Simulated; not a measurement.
**NiO: density, localisation and related maps**

Input file:

```
crystal:
  lattice:
    - [0.0, 2.2526859137, 2.2526859137]
    - [2.2526859137, 0.0, 2.2526859137]
    - [2.2526859137, 2.2526859137, 0.0]
  atoms:
    - { symbol: Ni, position: [0.0, 0.0, 0.0], spin: 1.0 }
    - { symbol: O, position: [0.25, 0.25, 0.25] }
hamiltonian:
  xc: pbe
  pseudopotentials: { kind: paw }
magnetization:
  spin_polarized: true
kpoints:
  mp_grid: { grid: [10, 10, 10] }
scf:
  occupations: { method: fermi_dirac, width: 0.05 }
output:
  forces: true
  stress: true
  eigenvalues: true
  write_density: true
  write_potential: true
  elf: true
  volumetric_format: npy
```

Run with:

```sh
dft run input.yaml --threads 2 --pin off --max-ram 5632MiB --backend cpu --events-out ev --progress --plain --runs-dir out
```

Below, planes, directions and counts refer to the conventional cell (a = 4.51 Å, b = 4.51 Å, c = 4.51 Å, α = 90.00°, β = 90.00°, γ = 90.00°).

Space group F-43m; a generated structure, not necessarily the stable one; built by placing these elements on a known structure type; computed pressure about −2 GPa in this cell; spin-polarised.

All numbers below come from Kohn-Sham DFT of a periodic cell, PBE, built-in PAW.

Core electrons are frozen (PAW), and the valence fields are smoothed inside the atomic spheres.

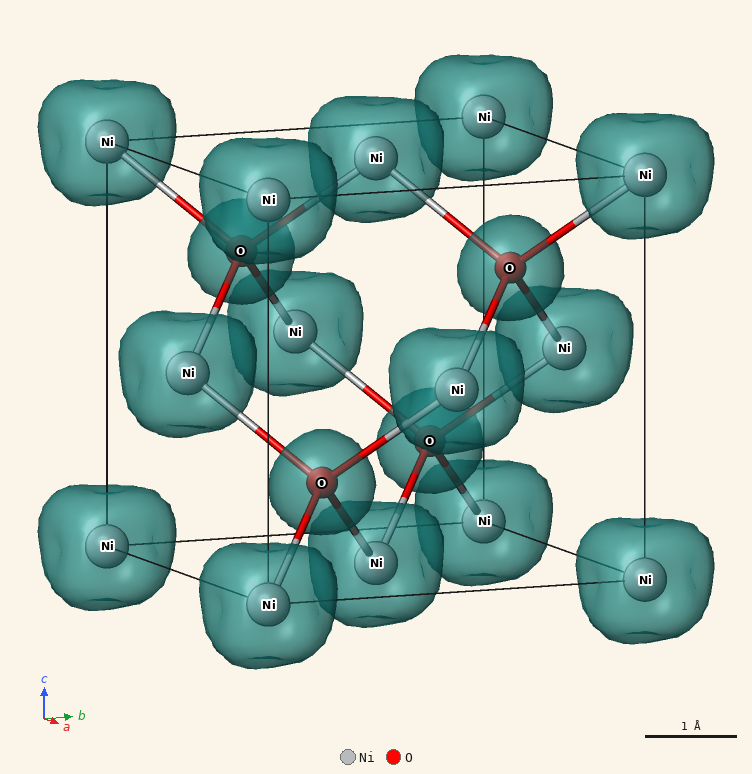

Figure 1. Isosurface of the spin density (up minus down) at +0.15 e/Å³ (teal), seen slightly off an axis. Sticks mark near contacts.

### Where is the spin, and how is it ordered?

The spin density sits on Ni: +1.5 μB (×4); O: +0.4 μB (×4) in one cell of 8 atoms: parallel moments (a ferromagnetic arrangement) in this solution. The cell of the calculation (2 atoms) carries 1.9 μB of net spin moment.

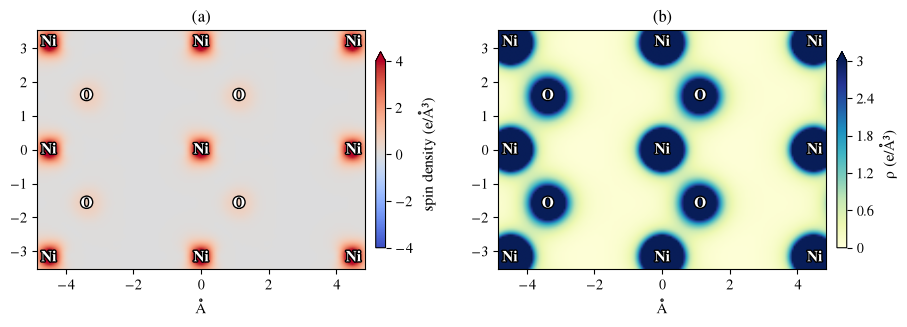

Figure 2. (a) spin density (up minus down); (b) valence electron density on the (101) plane of the conventional cell.

### What does the map show?

- The section cuts through Ni and O sites.
- Ni–O (1.95 Å): the density is about 0.65 e/Å³ at the midpoint.
- Between the atoms the lowest density in this plane is 0.03 e/Å³.

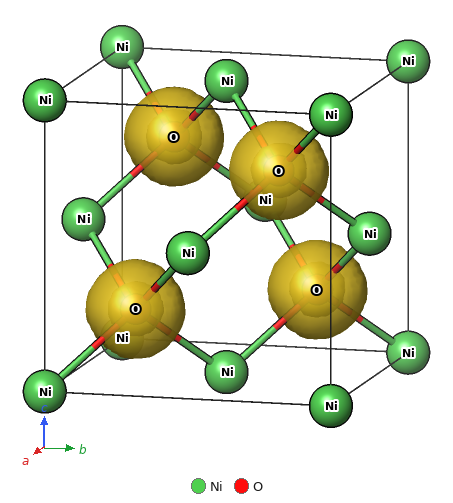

Figure 3. Isosurface of the ELF at 0.75 (yellow), seen slightly off an axis. Only the valence region is drawn (cores and ρ < 0.01 e/Å³ removed). Sticks mark near contacts.

### Where are the electrons localised?

At this value the surface marks out four regions wrapped around O (the valence shell of each), counted in one cell of 8 atoms. Any copies at cell faces, edges or corners count once. Along the contacts the grid gives the following. Ni–O (1.95 Å): the ELF peaks at about 0.85 in the valence shell of O, 0.6 Å from its nucleus, and is about 0.20 at the midpoint; no shared electron pair shows on this line.

### Metal or insulator at this level of theory?

It has no gap at the Fermi level in this calculation; for some compounds with open d or f shells that is a failure of the functional, or of the magnetic order tried, and not a property.
